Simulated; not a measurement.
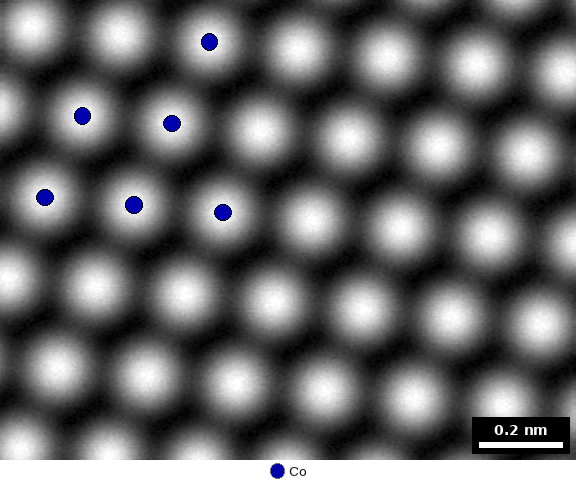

Dark-field STEM-like image of Co (Fm-3m, No. 225) along [110]. Simulated incoherent Z contrast: every atom adds Z^1.8 spread by a probe of 1.30 Å full width; channelling and multiple scattering are left out. The display is stretched by a gamma of 0.8; percentages refer to the linear signal. Shot noise and a slight drift were added. Structure used: a calculation's starting geometry; the starting structure was generated, so it need not be a known form of this composition.

Coloured dots in one corner mark the columns of the model.

Q: Describe what the image shows.

A: The columns repeat on a centred rectangular net of 2.51 × 3.55 Å (plane group c2mm). All columns are alike (Co). The shortest distance between visible columns is 2.17 Å in projection. Along the beam the structure repeats every 2.51 Å (by the cell; the image doesn't show it).

Time and hardware: the HSE06 single point behind this took 4.4 min of wall time on 4 threads (processor not recorded). The program was a development build.
